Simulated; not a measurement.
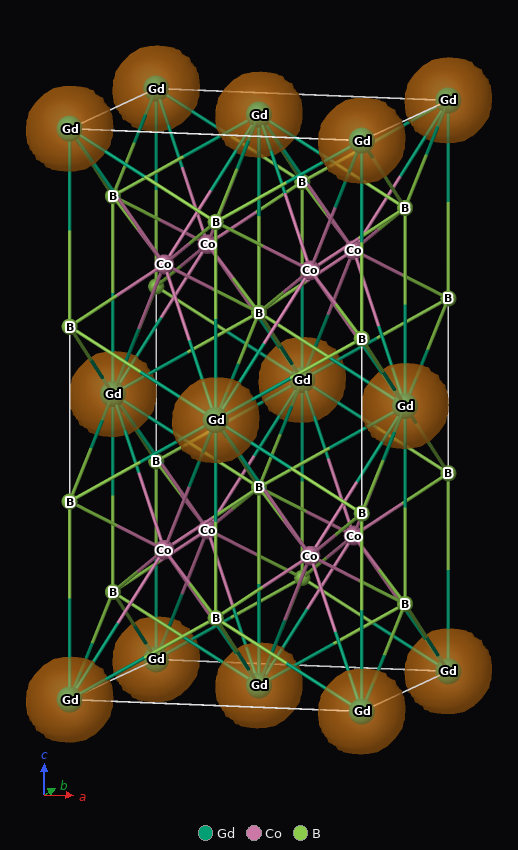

GdCo₂B₂. Isosurfaces of the magnetisation density (up minus down) at +1 (orange) and −1 e/Å³ (purple), seen slightly off an axis. Sticks mark near contacts.

Space group I4/mmm; a generated structure, not necessarily the stable one; spin-polarised.

The calculation used DFT PBEsol, scalar-relativistic, plane waves, PAW.

Core electrons are frozen (PAW), and the valence fields are smoothed inside the atomic spheres.

> Which atoms carry the moments, and with what signs?

The spin density sits on Gd: +6.9 μB (×4) in one cell of 20 atoms: parallel moments (a ferromagnetic arrangement) in this solution. The cell of the calculation (20 atoms) carries 28.0 μB of net spin moment. Only one sign reaches the isovalue.

Timing: the PBEsol single point behind this (20 atoms in its input) took 5.7 s of wall time on 8 threads of Arm Neoverse V1, with a peak memory of 1.2 GiB. The host was shared, and the program was a development build.
